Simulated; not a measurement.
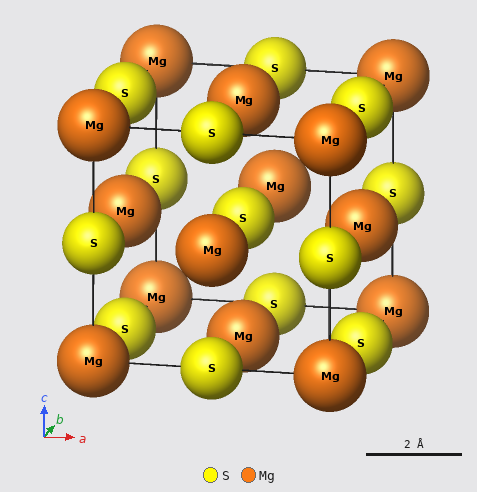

Spheres-only model, viewed slightly off an axis. Thin lines show the drawn cell (a repeat of the simulation cell), with boundary atoms drawn in all their periodic places.

MgS, a = 5.181 Å, b = 5.181 Å, c = 5.181 Å, α = 89.52°, β = 89.52°, γ = 89.52°. Strictly the space group is R-3m (No. 166, within 0.01 Å). It is a distorted form of a face-centred cubic structure, space group Fm-3m (No. 225) within 0.25 Å: rock salt (NaCl type). The structure comes from a structure type filled with these elements by a generator (whether the compound takes this form wasn't checked). The cell was then strained or its atoms displaced on purpose. The program was used for an electronic-structure calculation on it.

This one geometry was computed with an electronic-structure code (DFT, plane waves, PAW) at three levels of theory: HSE06, PBE and r2SCAN. It was relaxed with r2SCAN and then strained.

Which level gives the highest pressure at this volume, and what does that say about its equilibrium volume?

Highest: PBE (2.2 GPa), which points to the largest equilibrium volume. Lowest, with the smallest volume: HSE06 (0.7 GPa) and r2SCAN (1.1 GPa). Levels within 0.5 GPa of each other can't be told apart.

How does the band gap change with the level of theory?

PBE: a gap of 2.78 eV, indirect; r2SCAN: a gap of 3.45 eV, indirect; HSE06: a gap of 3.79 eV, indirect.

Collect the results in a table.

| level | cutoff (eV) | k-mesh of the run's cell | gap (eV) | pressure (GPa) |
| --- | --- | --- | --- | --- |
| HSE06 | 420 | 6×6×6 | 3.79 | 0.7 |
| PBE | 420 | 8×8×8 | 2.78 | 2.2 |
| r2SCAN | 500 | 8×8×8 | 3.45 | 1.1 |

Gaps are taken on the k-mesh, the band path or extra points of each run.

Wall times with 2 atoms in the input: PBE single point, 1.3 s; r2SCAN single point, 2.7 s; HSE06 single point, 26 s. They ran on 4 threads (processor not recorded). Launch command: `dft run input.yaml --threads 4 --pin off --max-ram 3686MiB --backend cpu --events-out ev --progress --plain --runs-dir out`. The times give a sense of scale, and aren't a controlled comparison. The program was a development build.
